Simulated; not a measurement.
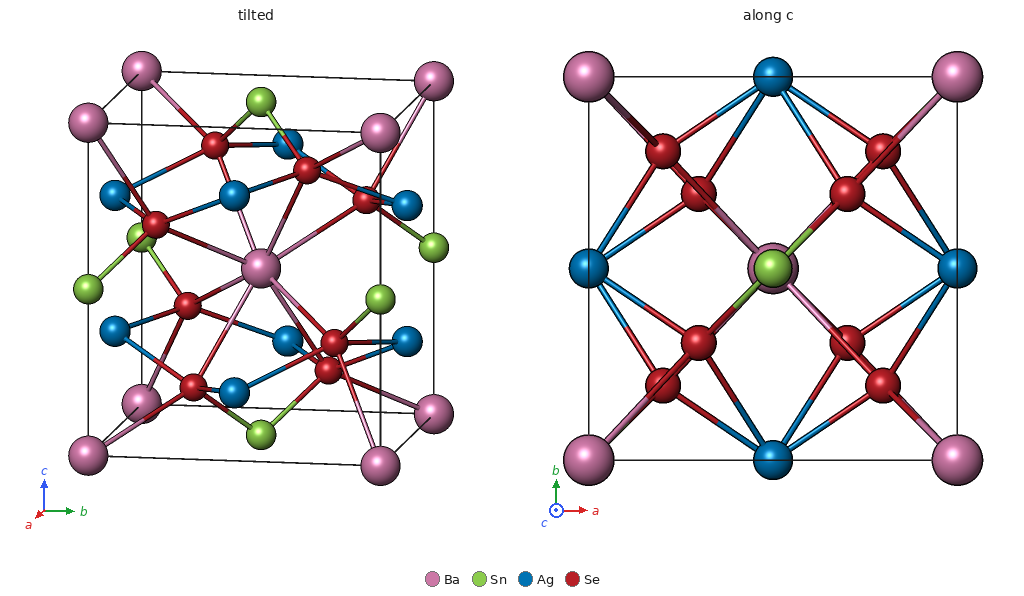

Ball-and-stick representation of a periodic structure, projected slightly off an axis and along the c axis. Atoms at the boundary of the conventional unit cell (the box) are drawn once for each face, edge or corner they touch. Cell: a = 7.18 Å, b = 7.46 Å, c = 8.50 Å, α = 90.00°, β = 90.00°, γ = 90.00°.

Where the cell comes from: a generated cell, made by putting these elements into a known structure type (the compound may or may not exist in this form). No relaxation was applied. The program was used for an electronic-structure calculation on it.

Notes on the structure:

The material is BaAg₂SnSe₄. It takes space group I222 (No. 23) on a body-centred orthorhombic lattice. Cell content 2 Ba, 4 Ag, 2 Sn, 8 Se; Z = 2. About every Ba there are eight Se at about 3.4 Å. The coordination shell of Sn holds four Se in a tetrahedral arrangement at about 2.5 Å. The coordination shell of Ag holds four Se at about 2.6 to 2.9 Å. Se bonds to two Ba, two Ag and one Sn (about 3.5 Å to Ba, 2.6 to 2.9 Å to Ag, 2.5 Å to Sn). The bonds build a three-dimensional framework.

Run with DFT, PAW plane waves, HSE06 and these settings: plane-wave cutoff 420 eV, k-points about 0.61 Å⁻¹ apart, Fermi-Dirac smearing of 0.012 eV, no spin polarisation.

Metal or not?

A semiconductor at this level, with a gap of 0.95 eV on the k-mesh.

What charge does Bader's analysis assign to each element?

Ba +1.53 e; Ag +0.31 e; Sn +1.33 e; Se -0.87 e.

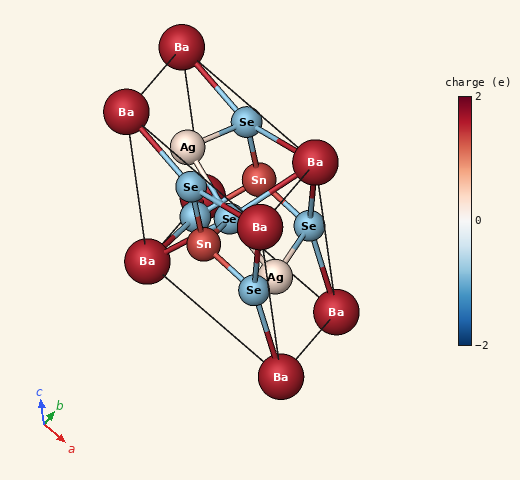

The atoms coloured by those charges. The run's cell of 8 atoms is drawn, so axes and origin can differ from the first picture.

Is this the optimised geometry for these settings?

No. The largest force is 0.41 eV/Å, on Se. The pressure is 0.9 GPa, so the cell would expand.

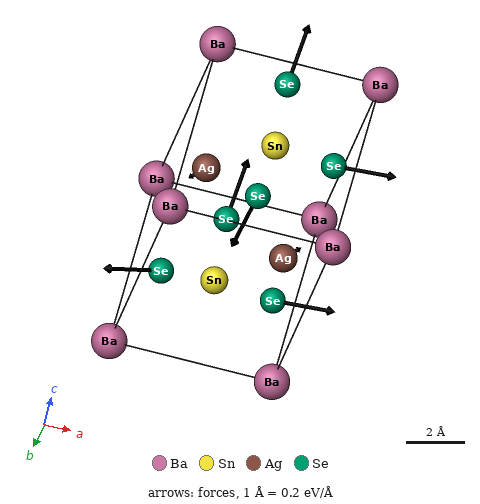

The forces as arrows. The run's cell of 8 atoms is drawn, so axes and origin can differ from the first picture.

Timing: the run behind this (8 atoms in its input) took 80 s (wall time) on 2 threads (processor not recorded). Launch command: `dft run input.yaml --threads 2 --pin off --max-ram 5120MiB --backend cpu --events-out ev --progress --plain --runs-dir out`. The program was a development build.
